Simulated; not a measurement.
# What a change does: single-point calculation on W

System: W (4 atoms in the cell).
Method of the first run: DFT, BLYP, plane waves (420 eV) with PAW, scalar-relativistic, no spin polarisation.

Text and figures count atoms from 1; the logs count them from 0 in places.

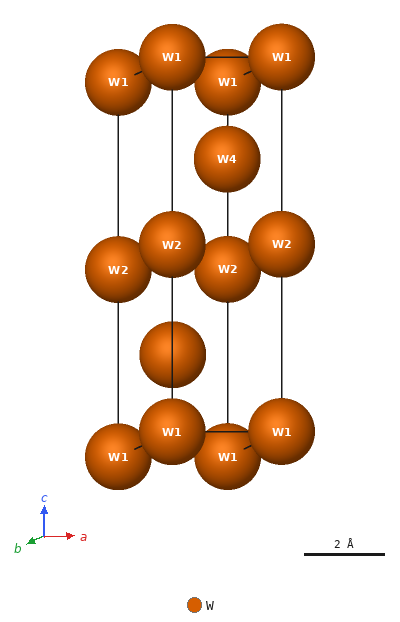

Figure 1. The structure as given in the input (spheres-only view of the cell of the calculation, seen at an oblique angle; atoms are numbered from 1 in the order of the input).

The input, the first run:
```yaml
crystal:
  lattice:
    - [2.7347774713, 0.0, 0.0]
    - [-1.3673887357, 2.3683867638, 0.0]
    - [0.0, 0.0, 9.7092871841]
  atoms:
    - { symbol: W, position: [1.0, 0.0, 0.0] }
    - { symbol: W, position: [1.0, 0.0, 0.5] }
    - { symbol: W, position: [0.3333333333, 0.6666666667, 0.25] }
    - { symbol: W, position: [0.6666666667, 0.3333333333, 0.75] }
hamiltonian:
  xc: blyp
  pseudopotentials:
    kind: paw
    paw:
      W: "pseudopotentials/W.paw"
basis:
  ecutwfc: 420
  fft_grid_basis: typed
kpoints:
  mp_grid: { grid: [14, 14, 4], shift: [0, 0, 0] }
magnetization:
  spin_polarized: false
scf:
  occupations: { method: fermi_dirac, width: 0.1 }
  lower_state_search: "off"
output:
  stress: true
```

Hardware: 2 threads of an Arm (aarch64) CPU, shared host.

Output, shortened to warnings, some set-up lines, iterations and results (the first run):
```
Basis set: ecut = 420 eV, 1239 PW (Γ), exchange–correlation on 40×40×144 points (8 copies of the dense FFT grid, shifted against one another)
Symmetry: 24 space group operations
k-points: 72 of 784
Initial density: superposition of atomic densities (neutral atoms: chi_scale 0, normalization atom), corrected by the library's trained network
[...]
SCF iter   1: F=—  HF=-41633.643788 eV  |F-HF|=—  |Δ(HF+E_count)|=         —  Δρ=1.40e-2  dr2=1.41e-1  ethr=1.77e-3  ⟨swp⟩=4.9  Hψ=9606  notcnv=0
SCF iter   2: F=—  HF=-41633.615595 eV  |F-HF|=—  |Δ(HF+E_count)|=   2.82e-2  Δρ=8.58e-3  dr2=5.14e-2  ethr=2.52e-4  ⟨swp⟩=1.0  Hψ=3024  notcnv=0
SCF iter   3: F=—  HF=-41633.601360 eV  |F-HF|=—  |Δ(HF+E_count)|=   1.42e-2  Δρ=1.25e-3  dr2=7.62e-4  ethr=9.17e-5  ⟨swp⟩=2.1  Hψ=3804  notcnv=0
SCF iter   4: F=—  HF=-41633.601447 eV  |F-HF|=—  |Δ(HF+E_count)|=   8.69e-5  Δρ=2.33e-4  dr2=2.40e-5  ethr=1.36e-6  ⟨swp⟩=2.4  Hψ=4361  notcnv=0
SCF iter   5: F=—  HF=-41633.601456 eV  |F-HF|=—  |Δ(HF+E_count)|=   8.67e-6  Δρ=5.33e-5  dr2=1.27e-6  ethr=4.29e-8  ⟨swp⟩=2.0  Hψ=3198  notcnv=0
SCF iter   6: F=-41633.601456 eV  HF=-41633.601456 eV  |F-HF|=2.18e-8  |Δ(HF+E_count)|=   7.86e-7  Δρ=8.30e-6  dr2=2.41e-8  ethr=1.79e-10  ⟨swp⟩=5.0  Hψ=9140  notcnv=0
SCF 1 converged in 6 iterations: F = -41633.601456 eV  dr2 = 2.41e-8
SCF converged after 6 iterations
Free energy (F): -41633.601456 eV
Harris-Foulkes:  -41633.601456 eV  (|F-HF|=2.18e-8)
Internal energy: -41633.475837 eV  (E = F + TS)
E sigma→0 (E₀):  -41633.538647 eV
Entropy (-TS):   -0.125619 eV (-31.405 meV/atom)
Fermi energy:    22.995958 eV
--- Per-component energies (eV) ---
  E_band       = -279.696722
  E_kinetic    = 1810.199794
  E_local      = -2404.229501  (includes V_loc(G=0)·N_el)
  E_nonlocal   = 5.475373
  E_hartree    = 873.051821
  E_xc         = -1053.932483
  E_vxc        = -937.714287  (∫ρ·V_xc dr)
  E_paw        = -34363.829680  (= ΣΔE_a)
  E_vpaw       = -499.534327  (= ΣTr[D̂ρ^β])
  E_aug_tail   = -0.000226  (compensation charges beyond the density's cutoff)
  E_ewald      = -6500.970962
  E_core_change = 0.760027  (= ΣΔE_core)
  E_smearing   = -0.125619  (= −TS)
  E_closure    = -0.000000  (closes the sum)
  Σ components = -41633.601456   (vs F -41633.601456, Δ=0.00e0)
--- Stress (GPa, compression-positive) ---
       27.149730       0.000000       0.000000
        0.000000      27.149730       0.000000
        0.000000       0.000000      21.711484
  P = ⅓ Tr σ = 25.3370 GPa (253.370 kbar)
```

The input of the second run differs as follows (lines with − go, lines with + come):
```diff
-    - [2.7347774713, 0.0, 0.0]
-    - [-1.3673887357, 2.3683867638, 0.0]
-    - [0.0, 0.0, 9.7092871841]
+    - [2.6945543126, 0.0, 0.0]
+    - [-1.3472771563, 2.3335524866, 0.0]
+    - [0.0, 0.0, 9.566482805]
```

Predict how the results change.

With the same functional and potentials, the second run lies 143.7 meV per atom higher. The pressure goes from 25.34 to 42.62 GPa. The volume per atom goes from 15.72 to 15.04 Å³. The cell is scaled evenly with the atoms at fixed fractional positions, so −ΔP/Δ ln V estimates the bulk modulus midway between the two volumes: about 390 GPa. The number of SCF iterations is the same. The plane waves at Γ go from 1239 to 1201.

Output, shortened to warnings, some set-up lines, iterations and results (the second run):
```
Basis set: ecut = 420 eV, 1201 PW (Γ), exchange–correlation on 40×40×128 points (8 copies of the dense FFT grid, shifted against one another)
Symmetry: 24 space group operations
k-points: 72 of 784
Initial density: superposition of atomic densities (neutral atoms: chi_scale 0, normalization atom), corrected by the library's trained network
[...]
SCF iter   1: F=—  HF=-41633.069419 eV  |F-HF|=—  |Δ(HF+E_count)|=         —  Δρ=1.44e-2  dr2=1.45e-1  ethr=1.77e-3  ⟨swp⟩=4.9  Hψ=9661  notcnv=0
SCF iter   2: F=—  HF=-41633.041086 eV  |F-HF|=—  |Δ(HF+E_count)|=   2.83e-2  Δρ=8.85e-3  dr2=5.26e-2  ethr=2.59e-4  ⟨swp⟩=1.0  Hψ=3024  notcnv=0
SCF iter   3: F=—  HF=-41633.026656 eV  |F-HF|=—  |Δ(HF+E_count)|=   1.44e-2  Δρ=1.27e-3  dr2=7.53e-4  ethr=9.39e-5  ⟨swp⟩=2.1  Hψ=3776  notcnv=0
SCF iter   4: F=—  HF=-41633.026708 eV  |F-HF|=—  |Δ(HF+E_count)|=   5.19e-5  Δρ=2.35e-4  dr2=2.27e-5  ethr=1.34e-6  ⟨swp⟩=2.4  Hψ=4296  notcnv=0
SCF iter   5: F=—  HF=-41633.026702 eV  |F-HF|=—  |Δ(HF+E_count)|=   5.37e-6  Δρ=5.20e-5  dr2=1.12e-6  ethr=4.05e-8  ⟨swp⟩=2.0  Hψ=3226  notcnv=0
SCF iter   6: F=-41633.026703 eV  HF=-41633.026703 eV  |F-HF|=1.78e-8  |Δ(HF+E_count)|=   6.59e-7  Δρ=8.19e-6  dr2=2.25e-8  ethr=1.79e-10  ⟨swp⟩=5.0  Hψ=9208  notcnv=0
SCF 1 converged in 6 iterations: F = -41633.026703 eV  dr2 = 2.25e-8
SCF converged after 6 iterations
Free energy (F): -41633.026703 eV
Harris-Foulkes:  -41633.026703 eV  (|F-HF|=1.78e-8)
Internal energy: -41632.904477 eV  (E = F + TS)
E sigma→0 (E₀):  -41632.965590 eV
Entropy (-TS):   -0.122226 eV (-30.556 meV/atom)
Fermi energy:    24.160202 eV
--- Per-component energies (eV) ---
  E_band       = -216.159269
  E_kinetic    = 1819.860875
  E_local      = -2280.545589  (includes V_loc(G=0)·N_el)
  E_nonlocal   = 6.761066
  E_hartree    = 839.997170
  E_xc         = -1056.896027
  E_vxc        = -941.650082  (∫ρ·V_xc dr)
  E_paw        = -34364.827100  (= ΣΔE_a)
  E_vpaw       = -500.582990  (= ΣTr[D̂ρ^β])
  E_aug_tail   = -0.000213  (compensation charges beyond the density's cutoff)
  E_ewald      = -6598.014686
  E_core_change = 0.760027  (= ΣΔE_core)
  E_smearing   = -0.122226  (= −TS)
  E_closure    = -0.000000  (closes the sum)
  Σ components = -41633.026703   (vs F -41633.026703, Δ=0.00e0)
--- Stress (GPa, compression-positive) ---
       45.634815       0.000000       0.000000
       -0.000000      45.634815       0.000000
        0.000000       0.000000      36.590666
  P = ⅓ Tr σ = 42.6201 GPa (426.201 kbar)
```

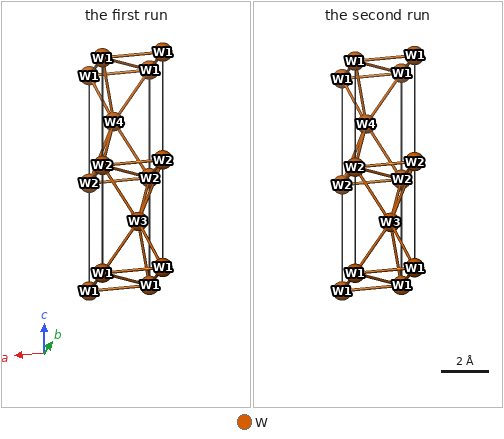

Figure 2. The two input geometries at one scale (ball-and-stick view of the cell of the calculation, seen at an oblique angle). The atoms keep their places relative to the cell (all moves are under 0.005 Å). The drawn cell changes as follows: a = b 2.735 → 2.695 Å (−1.5 %), c 9.709 → 9.566 Å (−1.5 %); the volume changes by −4.3 %. Among the contacts that change: W1–W3 2.896 → 2.853 Å, W1–W1 2.735 → 2.695 Å.

The two runs side by side:

```csv
quantity,the first run,the second run
outcome,converged,converged
free energy per atom (eV),−10408.4004,−10408.2567
"energy per atom, smearing taken to zero (eV)",−10408.3847,−10408.2414
pressure (GPa),25.34,42.62
volume per atom (Å³),15.72,15.04
SCF iterations,6,6
irreducible k-points,72,72
plane waves at Γ,1239,1201
wall time (shared host),3 s,2.7 s
```

For both runs: Spin–orbit coupling is left out, which matters for W. For the first run: The cell is under a pressure of 25 GPa at this level, so it is not at its volume of zero pressure. For the second run: The cell is under a pressure of 43 GPa at this level, so it is not at its volume of zero pressure.
